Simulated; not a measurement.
# Thickness series of a ZrC/BP/Hf junction, part 2 of 7

Aim: the conductance of ZrC/BP/Hf junctions as the barrier thickens. The lower electrode is ZrC rock salt(111), the upper one Hf hcp(0001); the barrier is BP zinc blende(111) (whole bilayers). In the first transport cell, after relaxation, the nearest pair of electrode and barrier is Zr–P at 3.03 Å, at a slant, at the lower face and Hf–B at 2.56 Å, at a slant, at the upper one. All share a net of side 3.33 Å, which strains the lower electrode by +0.0 %, the upper one by +4.1 % and the barrier by +3.5 %, against typed lattice constants near PBE's. The first steps treat the bulk electrodes alone.

PBE DFT, plane waves, PAW files (the session's first sound run).

So far. Step 2 (The strained electrode, 6 atoms, electrode ZrC rock …): Little changed from the start: no atom moved by 0.005 Å and no cell edge by 0.1 %.

## Step 4: Relaxing the interfaces

System of this step: ZrC/BP/Hf. The cell holds 14 atoms: 2 C, 2 Zr, 3 P, 3 B and 4 Hf. Cell: a = 3.330 Å, b = 3.330 Å, c = 37.145 Å, α = 90.0°, β = 90.0°, γ = 120.0°. Vacuum lies along c.

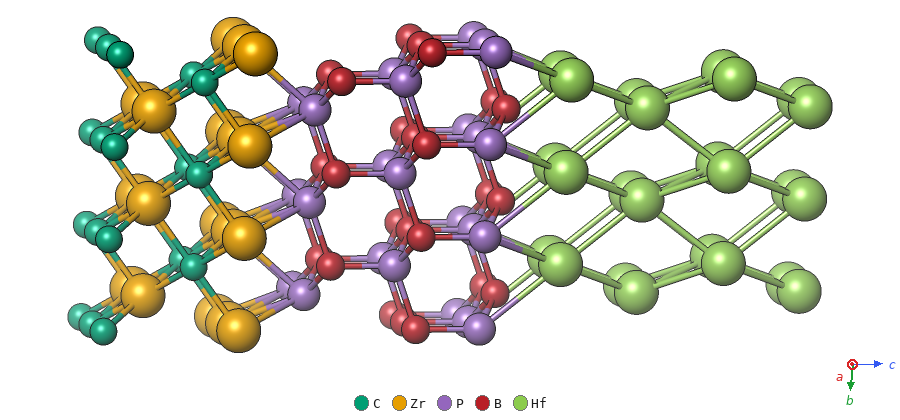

The cell of this step (carbon teal, zirconium orange, phosphorus purple, boron red, hafnium green). Bonds to atoms that aren't drawn are left out. 2×3×1 cells are drawn. Some periodic images of atoms are drawn too.

The starting distances are typed guesses, too rough for a quantity that is exponential in distance. A short slab in vacuum serves: only the barrier and the layers next to it are taken over, and later cells can add or drop layers in the barrier's middle. The dipole correction removes the field that unlike faces would set up across the vacuum.

Input file input.yaml:

```yaml
crystal:
  lattice:
    - [3.33, 0.0, 0.0]
    - [-1.665, 2.8838645946, 0.0]
    - [0.0, 0.0, 37.1448050766]
  atoms:
    - { symbol: C, position: [0.0, 0.0, 0.2153733203] }
    - { symbol: Zr, position: [0.33333333, 0.66666667, 0.2519812668] }
    - { symbol: C, position: [0.66666667, 0.33333333, 0.2885892133] }
    - { symbol: Zr, position: [0.0, 0.0, 0.3251971598] }
    - { symbol: P, position: [0.33333333, 0.66666667, 0.3825636842] }
    - { symbol: B, position: [0.66666667, 0.33333333, 0.3998107178] }
    - { symbol: P, position: [0.66666667, 0.33333333, 0.4515518186] }
    - { symbol: B, position: [0.0, 0.0, 0.4687988521] }
    - { symbol: P, position: [0.0, 0.0, 0.5205399529] }
    - { symbol: B, position: [0.33333333, 0.66666667, 0.5377869865] }
    - { symbol: Hf, position: [0.66666667, 0.33333333, 0.5864943723] }
    - { symbol: Hf, position: [0.33333333, 0.66666667, 0.6525384748] }
    - { symbol: Hf, position: [0.66666667, 0.33333333, 0.7185825773] }
    - { symbol: Hf, position: [0.33333333, 0.66666667, 0.7846266797] }
kpoints:
  mp_grid: { grid: [8, 8, 1] }
scf:
  occupations: { method: fermi_dirac, width: 0.1 }
  max_iter: 150
hamiltonian:
  xc: pbe
efield:
  axis: 3
  dipole_correction: true
relax:
  f_tol: 0.04
  max_steps: 60
output:
  forces: true
```

Command:

```bash
$ dft run input.yaml --threads 4 --pin off --max-ram 10240MiB --backend cpu --events-out ev --progress --plain --runs-dir out
```

Numbers of over 12 decimals in the logs are rounded to 6 here.

Output:

```text
[...]
Crystal: 14 atoms, lattice volume = 356.712 Å³
Basis set: ecut = 420 eV, 7073 PW (Γ), exchange–correlation on 48×48×500 points (8 copies of the dense FFT grid, shifted against one another)
Bands: 96, of which v1, the nominal top of the filled ones, is band 80 counted from 1 (79 counted from 0)
Symmetry: 6 space group operations
[...]
k-points: 10 of 64 (time reversal used)
[...]
SCF iter   1: F=—  HF=-74489.065758 eV  |F-HF|=—  |Δ(HF+E_count)|=         —  Δρ=1.12e-2  dr2=8.86e0  ethr=1.77e-3  p=0.137 e·Å  D=6.96e-2 V/Å  ΔV_dip=-2.59 eV  dr2_dipole=6.27e0  V_vac-E_F(+/−)=4.46/7.03 eV  ⟨swp⟩=8.1  Hψ=4362  notcnv=0  defer=1
efield: sawtooth ramp at fractional position 0.9500 (placed from the atoms, in the widest stretch of the axis that holds none; the zero of the levels goes with the place), width 0.1000; the density the first Hamiltonian is built on has a dipole p = 0.137 e·Å; the dipole correction subtracts the counter field D = 6.96e-2 V/Å, which shifts the + side's vacuum level by -2.59 eV against the − side's; the planar-averaged density in the ramp window peaks in size at 9.5e-5 e/Å³
[...]
SCF iter   2: F=—  HF=-74488.889052 eV  |F-HF|=—  |Δ(HF+E_count)|=   1.77e-1  Δρ=3.50e-3  dr2=7.42e-1  ethr=1.77e-3  p=0.142 e·Å  D=7.19e-2 V/Å  ΔV_dip=-2.67 eV  dr2_dipole=1.06e-1  V_vac-E_F(+/−)=4.25/6.92 eV  ⟨swp⟩=3.3  Hψ=1363  notcnv=0  defer=4
[...]
SCF iter   8: F=-74488.866729 eV  HF=-74488.866746 eV  |F-HF|=1.63e-5  |Δ(HF+E_count)|=   3.53e-6  Δρ=4.16e-5  dr2=2.06e-5  ethr=2.50e-8  p=0.136 e·Å  D=6.88e-2 V/Å  ΔV_dip=-2.56 eV  dr2_dipole=4.61e-7  V_vac-E_F(+/−)=4.24/6.80 eV  ⟨swp⟩=4.3  Hψ=3972  notcnv=0
WARN: efield: at this solve's end the planar-averaged density reaches 1.87e-5 e/Å³ inside the ramp window [0.9231, 0.0769] (bound 1e-5 e/Å³); the window's nearer edge stands 5.14 Å from this solve's nearest atom along the axis. Its work functions, free energy, forces, stress, dipole, levels and responses can be off, and this figure does not tell by how much. A short vacuum, a low `basis.ecutwfc` or `basis.ecutrho_ratio` and negative occupations (`scf.occupations.method`) can put density there. See the manual's quickstart, § The vacuum guard
SCF 1 converged in 8 iterations: F = -74488.866729 eV  dr2 = 2.06e-5
[...]
relax step   1: F+E_penalty+E_count = -74488.86672937 eV  Δ(F+E_penalty+E_count) = +0.000e0 eV  max|allowed force component| = 1.682e0 eV/Å  Δτ_max = 0.0000 Å  (8 SCF iters, dr2 threshold 4.00e-5 eV, accepted)
[...]
SCF iter   1: F=—  HF=-74490.052605 eV  |F-HF|=—  |Δ(HF+E_count)|=         —  Δρ=2.18e-2  dr2=4.59e1  ethr=3.10e-3  p=0.136 e·Å  D=6.88e-2 V/Å  ΔV_dip=-2.56 eV  dr2_dipole=4.50e1  V_vac-E_F(+/−)=4.43/6.99 eV  ⟨swp⟩=4.7  Hψ=2113  notcnv=0  defer=1
efield: sawtooth ramp at fractional position 0.9500 (handed on by an earlier solve), width 0.1000; the density the first Hamiltonian is built on has a dipole p = 0.136 e·Å; the dipole correction subtracts the counter field D = 6.88e-2 V/Å, which shifts the + side's vacuum level by -2.56 eV against the − side's; the planar-averaged density in the ramp window peaks in size at 1.5e-5 e/Å³
[...]
SCF iter   2: F=—  HF=-74499.075830 eV  |F-HF|=—  |Δ(HF+E_count)|=    9.02e0  Δρ=6.79e-2  dr2=8.13e2  ethr=3.10e-3  p=0.289 e·Å  D=1.46e-1 V/Å  ΔV_dip=-5.44 eV  dr2_dipole=8.13e2  V_vac-E_F(+/−)=3.67/9.11 eV  ⟨swp⟩=3.8  Hψ=1622  notcnv=0  defer=5  recentre
[...]
SCF iter  11: F=-74489.469646 eV  HF=-74489.469658 eV  |F-HF|=1.13e-5  |Δ(HF+E_count)|=   1.10e-6  Δρ=2.34e-5  dr2=8.76e-6  ethr=6.25e-8  p=0.137 e·Å  D=6.93e-2 V/Å  ΔV_dip=-2.58 eV  dr2_dipole=3.71e-6  V_vac-E_F(+/−)=4.18/6.76 eV  ⟨swp⟩=4.3  Hψ=3873  notcnv=0
[...]
SCF 2 converged in 11 iterations: F = -74489.469646 eV  dr2 = 8.76e-6
[...]
relax step   2: F+E_penalty+E_count = -74489.46964631 eV  Δ(F+E_penalty+E_count) = -6.029e-1 eV  max|allowed force component| = 1.916e0 eV/Å  Δτ_max = 0.1959 Å  (11 SCF iters, dr2 threshold 1.00e-4 eV, accepted)
SCF iter   1: F=—  HF=-74490.271905 eV  |F-HF|=—  |Δ(HF+E_count)|=         —  Δρ=2.40e-2  dr2=3.44e1  ethr=3.10e-3  p=0.137 e·Å  D=6.93e-2 V/Å  ΔV_dip=-2.58 eV  dr2_dipole=3.76e1  V_vac-E_F(+/−)=4.34/6.91 eV  ⟨swp⟩=5.7  Hψ=2751  notcnv=0  defer=4
[...]
SCF iter   9: F=-74489.768490 eV  HF=-74489.768506 eV  |F-HF|=1.57e-5  |Δ(HF+E_count)|=   2.07e-6  Δρ=2.92e-5  dr2=1.12e-5  ethr=6.25e-8  p=0.114 e·Å  D=5.80e-2 V/Å  ΔV_dip=-2.15 eV  dr2_dipole=1.00e-5  V_vac-E_F(+/−)=4.14/6.29 eV  ⟨swp⟩=3.5  Hψ=3440  notcnv=0
[...]
SCF 3 converged in 9 iterations: F = -74489.768490 eV  dr2 = 1.12e-5
relax step   3: F+E_penalty+E_count = -74489.76849017 eV  Δ(F+E_penalty+E_count) = -2.988e-1 eV  max|allowed force component| = 1.034e0 eV/Å  Δτ_max = 0.1930 Å  (9 SCF iters, dr2 threshold 1.00e-4 eV, accepted)
[...]
relax step   4: F+E_penalty+E_count = -74489.82771033 eV  Δ(F+E_penalty+E_count) = -5.922e-2 eV  max|allowed force component| = 2.511e-1 eV/Å  Δτ_max = 0.0615 Å  (6 SCF iters, dr2 threshold 1.00e-4 eV, accepted)
[...]
relax step   5: F+E_penalty+E_count = -74489.83675577 eV  Δ(F+E_penalty+E_count) = -9.045e-3 eV  max|allowed force component| = 1.154e-1 eV/Å  Δτ_max = 0.0449 Å  (7 SCF iters, dr2 threshold 3.94e-6 eV, accepted)
SCF iter   1: F=—  HF=-74489.842721 eV  |F-HF|=—  |Δ(HF+E_count)|=         —  Δρ=1.36e-3  dr2=9.12e-2  ethr=6.38e-4  p=0.108 e·Å  D=5.46e-2 V/Å  ΔV_dip=-2.03 eV  dr2_dipole=2.08e-2  V_vac-E_F(+/−)=4.21/6.24 eV  ⟨swp⟩=2.3  Hψ=1368  notcnv=0  defer=5
[...]
SCF iter   8: F=-74489.839276 eV  HF=-74489.839276 eV  |F-HF|=2.61e-8  |Δ(HF+E_count)|=   3.00e-8  Δρ=1.34e-6  dr2=3.08e-8  ethr=6.25e-11  p=0.106 e·Å  D=5.37e-2 V/Å  ΔV_dip=-1.99 eV  dr2_dipole=1.46e-8  V_vac-E_F(+/−)=4.22/6.21 eV  ⟨swp⟩=5.2  Hψ=3792  notcnv=0
[...]
SCF 6 converged in 8 iterations: F = -74489.839276 eV  dr2 = 3.08e-8
relax step   6: F+E_penalty+E_count = -74489.83927594 eV  Δ(F+E_penalty+E_count) = -2.520e-3 eV  max|allowed force component| = 1.972e-2 eV/Å  Δτ_max = 0.0260 Å  (8 SCF iters, accepted)
SCF converged after 8 iterations
Free energy (F): -74489.839276 eV
[...]
Internal energy: -74489.553322 eV  (E = F + TS)
E sigma→0 (E₀):  -74489.696299 eV
Entropy (-TS):   -0.285954 eV (-20.425 meV/atom)
Fermi energy:    7.136937 eV
Dipole field:    D = 0.053773 V/Å  (p = 0.106003 e·Å, saw-weighted, corrected)
Work function:   Φ+ = 4.2153 eV   Φ− = 6.2129 eV
Levels:          The Fermi level and band energies are counted from a zero that moves with the ramp; work functions are not
Vacuum region:   at the solve's end the planar-averaged density reaches 1.48e-5 e/Å³ inside the ramp window [0.9231, 0.0769] (bound 1e-5 e/Å³)
[...]
--- Forces (eV/Å), atoms counted from 1 ---
  atom   1  C      0.00000000    -0.00000000    -0.01551234
  atom   2  Zr     0.00000000     0.00000000     0.01966221
  atom   3  C      0.00000000    -0.00000000    -0.00581133
  atom   4  Zr     0.00000000     0.00000000    -0.01373609
  atom   5  P      0.00000000    -0.00000000     0.00913954
  atom   6  B      0.00000000     0.00000000     0.01228317
  atom   7  P      0.00000000    -0.00000000     0.00941141
  atom   8  B      0.00000000     0.00000000     0.00707141
  atom   9  P     -0.00000000    -0.00000000    -0.01971842
  atom  10  B     -0.00000000     0.00000000    -0.00552533
  atom  11  Hf    -0.00000000     0.00000000    -0.00295922
  atom  12  Hf     0.00000000    -0.00000000     0.00925191
  atom  13  Hf     0.00000000     0.00000000    -0.00445642
  atom  14  Hf     0.00000000    -0.00000000     0.00088028
  max |Σ_I F_I| component: 1.92e-5 eV/Å
--- Relaxed structure (6 steps of the walk, 6 accepted, 0 SCFs on fresh bases) ---
  F+E_penalty+E_count = -74489.83927594 eV   max|allowed force component| = 1.972e-2 eV/Å
  atoms:
    - { symbol: C, position: [6.350885901352061e-18, 0, 0.223066] }
    - { symbol: Zr, position: [0.333333, 0.666667, 0.245780] }
    - { symbol: C, position: [0.666667, 0.333333, 0.292262] }
    - { symbol: Zr, position: [-5.295993377018085e-18, 0, 0.318782] }
    - { symbol: P, position: [0.333333, 0.666667, 0.381807] }
    - { symbol: B, position: [0.666667, 0.333333, 0.400151] }
    - { symbol: P, position: [0.666667, 0.333333, 0.453455] }
    - { symbol: B, position: [9.461041655520522e-19, 0, 0.469945] }
    - { symbol: P, position: [2.466924614805429e-18, 0, 0.523528] }
    - { symbol: B, position: [0.333333, 0.666667, 0.538831] }
    - { symbol: Hf, position: [0.666667, 0.333333, 0.584174] }
    - { symbol: Hf, position: [0.333333, 0.666667, 0.651069] }
    - { symbol: Hf, position: [0.666667, 0.333333, 0.719469] }
    - { symbol: Hf, position: [0.333333, 0.666667, 0.782116] }
```

Elapsed: 51 s, on 4 threads of Arm Neoverse V1, shared host; peak memory 1.1 GiB.

The steps of the relaxation:

```csv
step,energy less that of the first step (eV),largest force component (eV/Å)
1,0.0000,1.6822
2,-0.6029,1.9158
3,-0.9018,1.0337
4,-0.9610,0.2511
5,-0.9700,0.1154
6,-0.9725,0.0197
```

The run keeps the 6 symmetry operations that it works with, so distortions that break them were not tested.

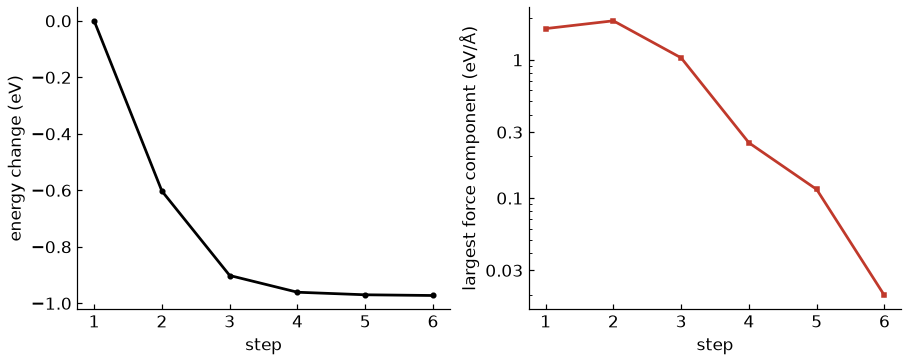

Energy and largest force along the relaxation.

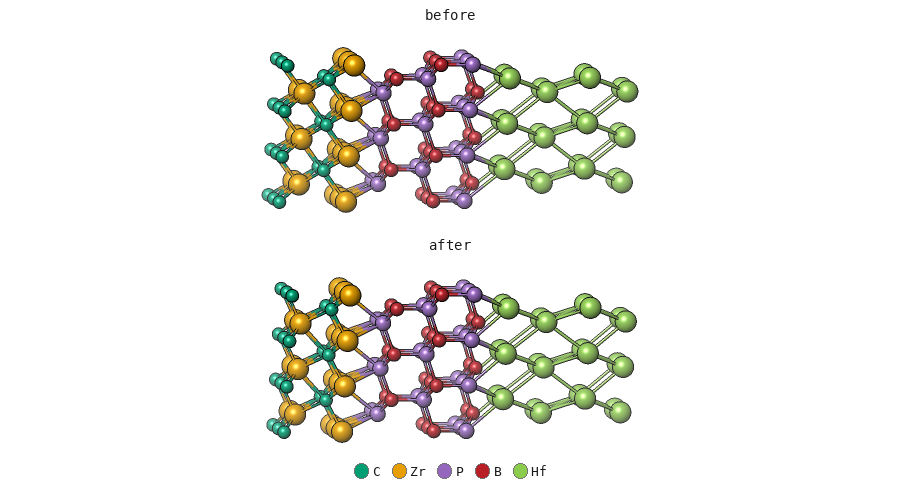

Before and after, at one scale. Bonds to atoms that aren't drawn are left out.

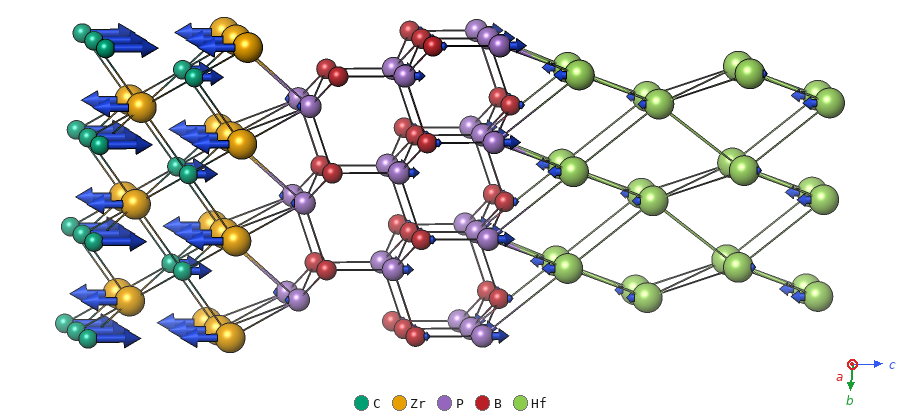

Displacements in the relaxation, exaggerated; the longest in the cell stands for 0.29 Å. Bonds to atoms that aren't drawn are left out. 2×3×1 cells are drawn. Some periodic images of atoms are drawn too.

The atoms that moved most (Å):

```csv
atom,dx,dy,dz,length
C1,0.000,0.000,0.286,0.286
Zr4,0.000,0.000,-0.238,0.238
Zr2,0.000,0.000,-0.230,0.230
C3,0.000,0.000,0.136,0.136
P9,0.000,0.000,0.111,0.111
Hf14,0.000,0.000,-0.093,0.093
Hf11,0.000,0.000,-0.086,0.086
P7,0.000,0.000,0.071,0.071
```

The relaxed structure:

```cif
data_structure
_symmetry_space_group_name_H-M 'P 1'
_symmetry_Int_Tables_number 1
_cell_length_a 3.3300
_cell_length_b 3.3300
_cell_length_c 37.1448
_cell_angle_alpha 90.000
_cell_angle_beta 90.000
_cell_angle_gamma 120.000
_cell_volume 356.71
loop_
_atom_site_label
_atom_site_type_symbol
_atom_site_fract_x
_atom_site_fract_y
_atom_site_fract_z
_atom_site_occupancy
C1 C 0.00000 0.00000 0.22307 1
Zr2 Zr 0.33333 0.66667 0.24578 1
C3 C 0.66667 0.33333 0.29226 1
Zr4 Zr 0.00000 0.00000 0.31878 1
P5 P 0.33333 0.66667 0.38181 1
B6 B 0.66667 0.33333 0.40015 1
P7 P 0.66667 0.33333 0.45346 1
B8 B 0.00000 0.00000 0.46994 1
P9 P 0.00000 0.00000 0.52353 1
B10 B 0.33333 0.66667 0.53883 1
Hf11 Hf 0.66667 0.33333 0.58417 1
Hf12 Hf 0.33333 0.66667 0.65107 1
Hf13 Hf 0.66667 0.33333 0.71947 1
Hf14 Hf 0.33333 0.66667 0.78212 1
```

Numbers from this step:

```yaml
free_energy: -74489.8393 eV
fermi_energy: 7.137 eV
```

The largest force component on a free atom ends at 0.020 eV/Å. At one or more of this run's solves the program warned of density in the dipole ramp over its bound, where dipole, forces and levels can be off.

(Part 2 of 7 ends here.)

[Logs are printed without paths, hosts, clocks, repeated set-up lines and the standing remarks that a program may print on its own settings, such as how far it seeks lower states.]

[Hosts, paths, dates, database ids (printed as entryN), source tags and the programs' standing remarks are cut or masked in the printed files.]
